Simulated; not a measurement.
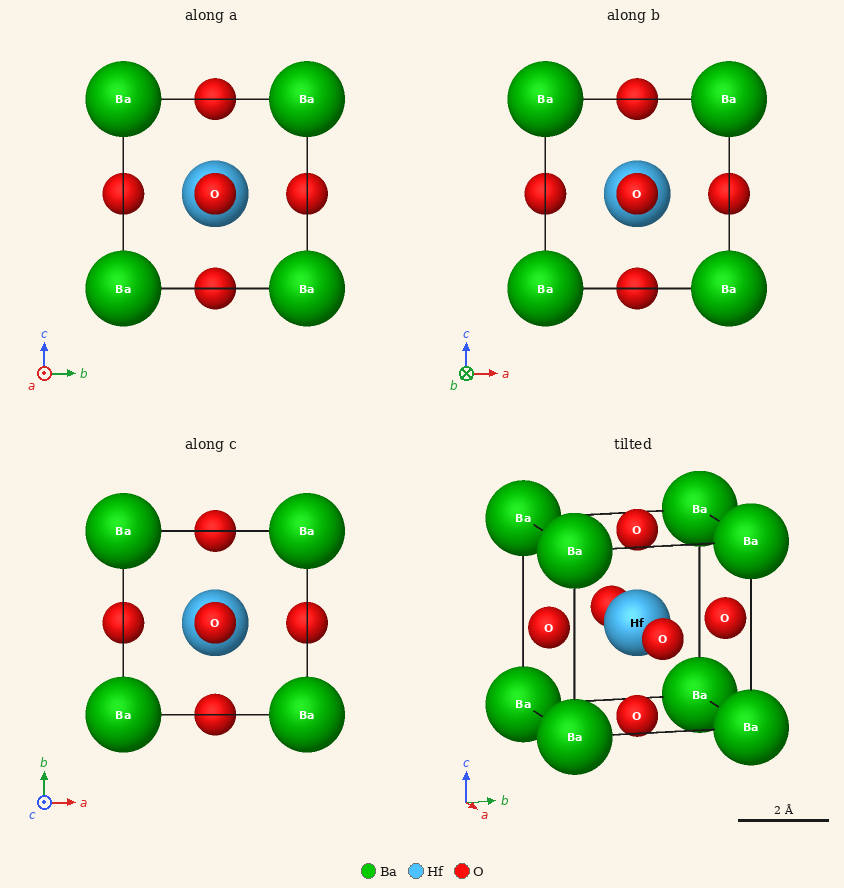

Shown here is a spheres-only view of the crystal, taken along the a axis, along the b axis, along the c axis and slightly off an axis. Thin lines show the conventional unit cell, with boundary atoms drawn in all their periodic places.

Lattice parameters: a = 4.0935 Å, b = 4.0935 Å, c = 4.2223 Å, α = 90.000°, β = 90.000°, γ = 90.000°.

Q: Put the structure into a CIF with its space group and independent sites.

A:
```cif
data_structure
_symmetry_space_group_name_H-M 'P 4/m m m'
_symmetry_Int_Tables_number 123
_cell_length_a 4.0935
_cell_length_b 4.0935
_cell_length_c 4.2223
_cell_angle_alpha 90.000
_cell_angle_beta 90.000
_cell_angle_gamma 90.000
_cell_volume 70.75
loop_
_atom_site_label
_atom_site_type_symbol
_atom_site_symmetry_multiplicity
_atom_site_Wyckoff_symbol
_atom_site_fract_x
_atom_site_fract_y
_atom_site_fract_z
_atom_site_occupancy
Ba1 Ba 1 a 0.0000 0.0000 0.0000 1
Hf1 Hf 1 d 0.5000 0.5000 0.5000 1
O1 O 1 c 0.5000 0.5000 0.0000 1
O2 O 2 e 0.5000 0.0000 0.5000 1
```

The structure comes from a structure type filled with these elements by a generator (whether the compound takes this form wasn't checked). The cell was then strained or its atoms displaced on purpose. It went into a calculation with the program.

At this level of theory the run's own cell isn't at rest (compressed, at 5 GPa), so its distances can differ from those at equilibrium, the more so the softer the solid.

Time and hardware: the HSE06 single point behind this (5 atoms in its input) took 40 s (wall time) on one NVIDIA H100 GPU, with 2 threads of AMD EPYC 7R13 (Zen 3). The host was shared with other jobs. The program was a development build.
